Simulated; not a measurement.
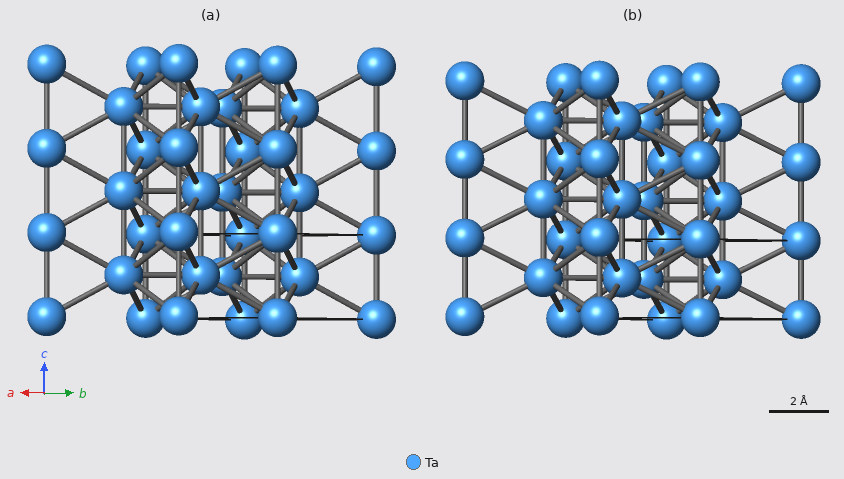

The structure of crystalline Ta (a generated structure, set up in P6/mmm) before (left) and after (right) a relaxation, at one scale.

Style: ball-and-stick. Shown: the cell of the calculation, repeated 2 × 1 × 3 with one cell outlined, from a free direction.

Phase: omega (AlB2-type).

Theory: DFT, LDA (PW92), plane waves (420 eV) with PAW, scalar-relativistic.

Input file:
```yaml
crystal:
  lattice:
    - [4.6735112553, 0.0, 0.0]
    - [-2.3367556276, 4.047379472, 0.0]
    - [0.0, 0.0, 2.8648623995]
  atoms:
    - { symbol: Ta, position: [0.0, 0.0, 0.0] }
    - { symbol: Ta, position: [0.3333333333, 0.6666666667, 0.5] }
    - { symbol: Ta, position: [0.6666666667, 0.3333333333, 0.5] }
hamiltonian:
  xc: lda
  pseudopotentials:
    kind: paw
    paw:
      Ta: "pseudopotentials/Ta.paw"
basis:
  ecutwfc: 420
  fft_grid_basis: typed
kpoints:
  mp_grid: { grid: [8, 8, 11], shift: [0, 0, 0] }
magnetization:
  spin_polarized: false
scf:
  occupations: { method: fermi_dirac, width: 0.1 }
relax:
  max_steps: 60
  f_tol: 0.01
  cell: {}
```

Describe what moved and what it gained.

Answer. The energy falls by 99.2 meV per atom in 3 accepted moves (5 points after the start). All forces vanish by symmetry, so only the cell relaxes. Pressure: −5.50 GPa at the start and −0.01 GPa at the end. The line search rejected the trial step at point 2 of the run, counted from 0. At 1 point the geometry stayed and the basis and grid were re-selected for the new cell (energy shift of less than 0.05 meV per atom at most each time). No atom moves by more than 0.005 Å relative to the cell. The volume changes by −2.9 %, with a = b 4.674 → 4.766 Å (+2.0 %), c 2.865 → 2.674 Å (−6.7 %). Among the contacts that change: Ta1–Ta1 2.865 → 2.674 Å, Ta2–Ta3 2.698 → 2.752 Å, Ta1–Ta2 3.055 → 3.059 Å. The space group stays P6/mmm (No. 191). The program noted that a PAW file was made for another functional than the run's.

The run behind this (3 atoms in its input) took 11 s of wall time on 2 threads of Arm Neoverse V1. The host was shared, and the program was a development build.
